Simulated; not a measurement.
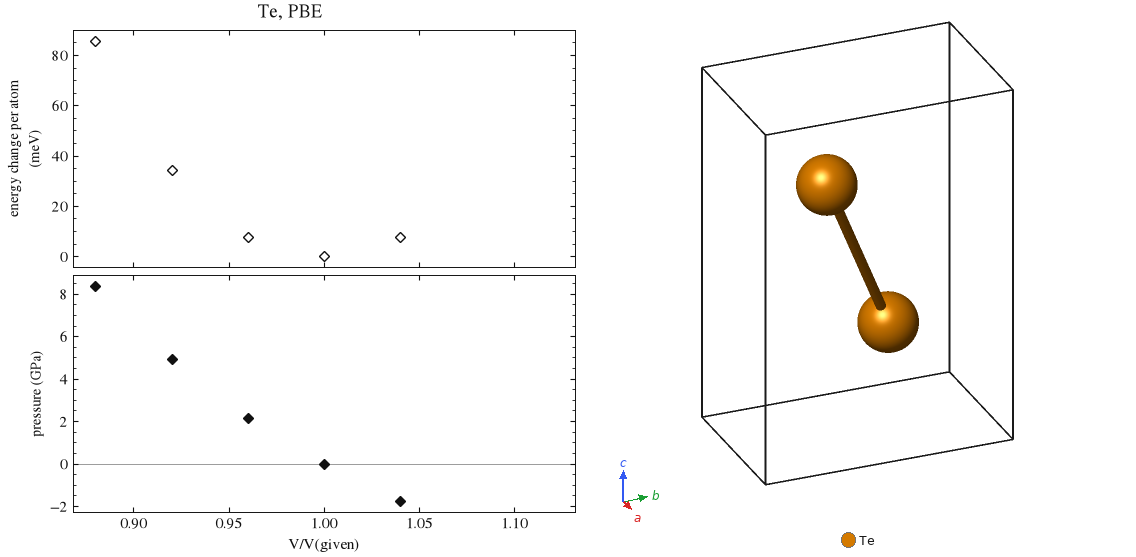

The plot gives the computed energy change per atom and pressure against V/V(given) for Te, space group P6_3/mmc (No. 194). The conventional cell is drawn beside the plot.

Starting cell:
```cif
data_structure
_symmetry_space_group_name_H-M 'P 1'
_symmetry_Int_Tables_number 1
_cell_length_a 4.0580
_cell_length_b 4.0580
_cell_length_c 4.4134
_cell_angle_alpha 90.000
_cell_angle_beta 90.000
_cell_angle_gamma 120.000
_cell_volume 62.94
loop_
_atom_site_label
_atom_site_type_symbol
_atom_site_fract_x
_atom_site_fract_y
_atom_site_fract_z
_atom_site_occupancy
Te1 Te 0.33333 0.66667 0.25000 1
Te2 Te 0.66667 0.33333 0.75000 1
```

Computed with an electronic-structure code: plane-wave DFT, scalar-relativistic PAW made under PBE with cores redone for the functional, no dispersion; the given relaxed cell is scaled uniformly, energy at zero smearing counts from the unscaled cell, pressure at the given Fermi-Dirac smearing is positive in compression. Level: PBE, no spin polarisation.

- wave cutoff: 420 eV
- smearing width: 0.1 eV
- k mesh: 15×15×12

V(given) is 31.47 Å³/atom.

The points at V/V(given) 1.08 and 1.12 are left out of the plot. What values does the calculation give there?

```json
{"V/V(given)": "1.08", "energy change per atom (meV)": "27.83", "pressure (GPa)": "-3.15"}
{"V/V(given)": "1.12", "energy change per atom (meV)": "57.55", "pressure (GPa)": "-4.25"}
```

Timing: 7 timed runs behind this (PBE equation of state; inputs of 2 atoms) took 15 to 20 s of wall time each (median 15 s), on one thread (processor not recorded). The program was a development build.
